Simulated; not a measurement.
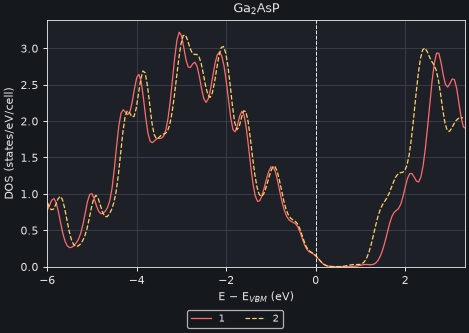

Total densities of states of Ga2AsP, space group P-4m2 (No. 115), 4 atoms in the cell, biaxial (xy) strain −4.5%, by two methods on the same cell. The curves are built from the levels of the k mesh with Gaussians 0.3 eV wide, which also blur the band edges. Each is counted from its own valence-band top.

> Which curve is which? The methods: r2SCAN, PBE.

1 is r2SCAN; 2 is PBE. r2SCAN gives a gap of 1.12 eV and PBE gives a gap of 0.86 eV.

Settings. r2SCAN: DFT, r2SCAN, plane waves, PAW, no spin polarisation, 6×6×6 k mesh, 500 eV cutoff. PBE: DFT, PBE, plane waves, PAW, no spin polarisation, 6×6×6 k mesh, 420 eV cutoff.

Wall-clock times with 4 atoms in the input: PBE single point, 3.5 s; r2SCAN single point, 8.4 s. They ran on 4 threads (processor not recorded). Each time covers all that its run computed. The program was a development build.
